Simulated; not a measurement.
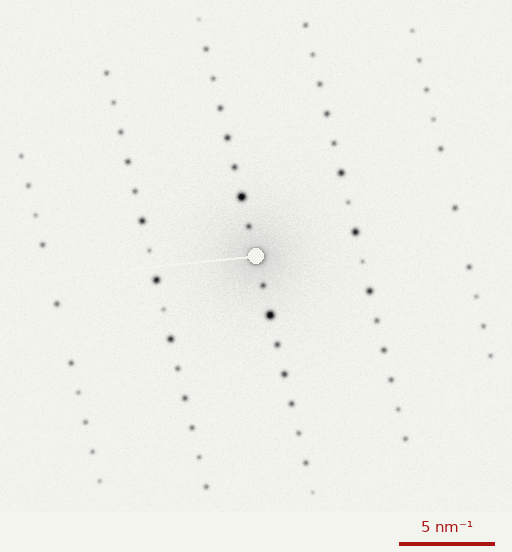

The pattern is a kinematic simulation for 80 kV electrons (no multiple scattering; isotropic B = 0.3 Å²).

It belongs to Y, space group Fmmm (No. 69), a = 3.71 Å, b = 5.78 Å, c = 12.47 Å. Structure: the geometry relaxed with the program, DFT PBE, scalar-relativistic, plane waves, PAW; the starting structure was generated, so it need not be a known form of this composition.

Measure the pattern against the scale bar and name the zone.

The spots form a rectangular net whose two shortest vectors correspond to d = 6.24 Å and 1.85 Å, 90.0° apart. They index as 0 0 2 and 2 0 0, so the zone axis is [010].

Which reflections of this zone are missing, and why?

The lattice centring (F) removes all reflections that break h + k = 2n, h + l = 2n; reflections such as 4 0 -2, 4 0 2 are allowed by the space group alone, but for these atoms absent or too weak to see.

List the strongest reflections.

Strongest reflections with d > 0.80 Å, one of each family (|F|² from tabulated Gaussian fits of the electron scattering factors, times a small damping for the curvature of the Ewald sphere):

```json
{"hkl": "0 0 4", "d (Å)": "3.119", "I (strongest = 100)": "100"}
{"hkl": "2 0 0", "d (Å)": "1.853", "I (strongest = 100)": "40"}
{"hkl": "2 0 4", "d (Å)": "1.593", "I (strongest = 100)": "25"}
{"hkl": "0 0 8", "d (Å)": "1.559", "I (strongest = 100)": "17"}
{"hkl": "0 0 6", "d (Å)": "2.079", "I (strongest = 100)": "11"}
{"hkl": "2 0 8", "d (Å)": "1.193", "I (strongest = 100)": "9"}
```

The PBE cell relaxation behind this (2 atoms in its input) took 2.1 min on one thread (processor not recorded). The program was a development build.
